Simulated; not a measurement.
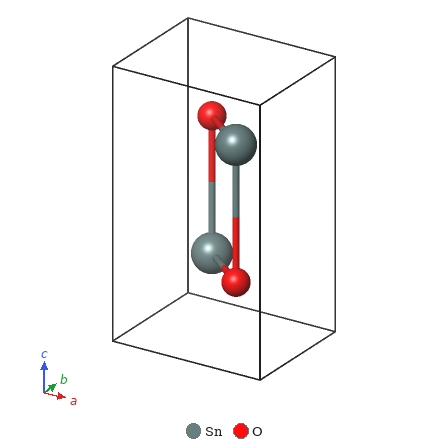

System: SnO, space group P6_3/mmc (No. 194) (cell built by us, not taken from a database). The picture shows the conventional cell.

Input of the run:
```
crystal:
  lattice:
    - [4.1148858068, 0.0, 0.0]
    - [-2.0574429034, 3.5635956424, 0.0]
    - [0.0, 0.0, 5.1238985989]
  atoms:
    - { symbol: Sn, position: [0.3333333333, 0.6666666667, 0.25] }
    - { symbol: Sn, position: [0.6666666667, 0.3333333333, 0.75] }
    - { symbol: O, position: [0.6666666667, 0.3333333333, 0.25] }
    - { symbol: O, position: [0.3333333333, 0.6666666667, 0.75] }
kpoints:
  mp_grid: { grid: [6, 6, 4] }
hamiltonian:
  xc: pbesol
scf:
  occupations: { method: fixed }
phonons:
  method: dfpt
  dielectric: true
  qpoints: [[0, 0, 0]]
  rigid_motions: translations
```

Computed with an electronic-structure code: perturbation theory at the zone centre of a relaxed insulator, optical modes (intensities summed over a level), dielectric tensors and Born charges, a negative frequency is imaginary, spin-unpolarised plane waves. Level: PBEsol.

```
            setting   value
periodic directions       3
         potentials     PAW
        wave cutoff  420 eV
             k mesh   6×6×4
```

Predict the infrared spectrum of the zone-centre phonons.

Two modes are imaginary, the softest at 339.1i cm⁻¹, so the structure is dynamically unstable. The strongest infrared line is at 192.1 cm⁻¹, the only infrared-active level among the modes of real frequency.

```csv
frequency (cm⁻¹),degeneracy,infrared ((debye/Å)²/amu)
-339.1,1,0
-186.9,1,47.2
45.9,2,0
129.7,1,0
139.7,2,0
192.1,2,38
```

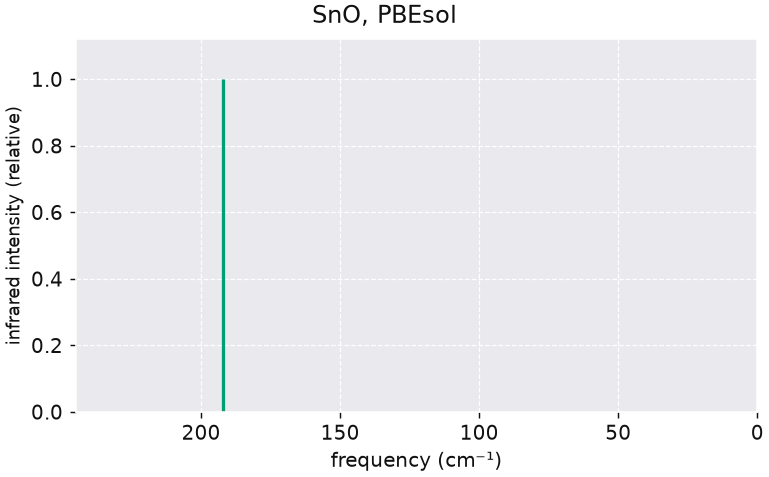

The spectrum is scaled to its strongest line. These are zero-field (TO) frequencies; inactive modes don't show. Modes with imaginary frequency are left out of the spectrum.

Limits of the calculation: response not fully shown to be converged on the k mesh.

Timing: the PBEsol phonon run behind this took 2.8 min of wall time on 2 threads (processor not recorded). The program was a development build.
